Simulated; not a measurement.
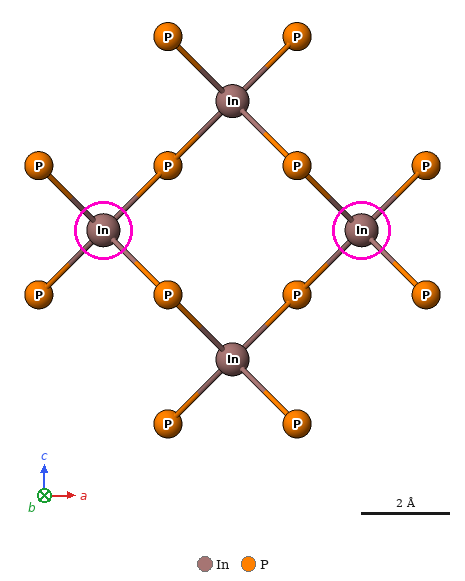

Perfect InP. A ball-and-stick model of the atoms within 6.0 Å of one point, in a slice 3.4 Å thick across the line of sight, seen along the b axis.

Level of theory: DFT, PBEsol, PAW, plane waves. Settings: plane-wave cutoff 420 eV; k-point mesh 1 × 1 × 1; mesh shifted by (0.25, 0.25, 0.25); collinear spin. Fermi-Dirac smearing of 0.01 eV. The axes drawn are those of the host's conventional cell.

Two indium atoms are replaced by lithium, the two sites 5.9 Å apart at the ringed places, in charge state 0. The supercell has 64 sites, and the atoms are relaxed at the host's cell.

How do the neighbours respond?

One site: in the host the In atom has 4 P at 2.55 Å; the Li atom ends with 4 P at 2.41 to 2.47 Å. The other site: in the host the In atom has 4 P at 2.55 Å; the Li atom ends with 4 P at 2.41 to 2.47 Å. Of the host's atoms, a phosphorus atom moves furthest from its site, by 0.19 Å. The cell ends without a net magnetic moment.

The relaxed defect, seen from the same direction:

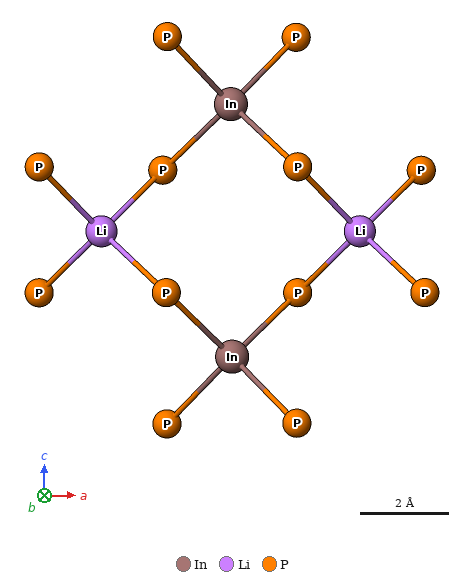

The PBEsol relaxation behind this (64 atoms in its input) took 5.1 s on one NVIDIA GB200 GPU, with 8 threads of Arm Neoverse V2. The command was `dft run in.yaml --threads 8 --pin off --max-ram 118750MiB --runs-dir r --events-out ev --progress --plain --backend cuda --devices 0, --max-vram 170GiB`. The machine was shared, so the time is rough. The program was a development build.
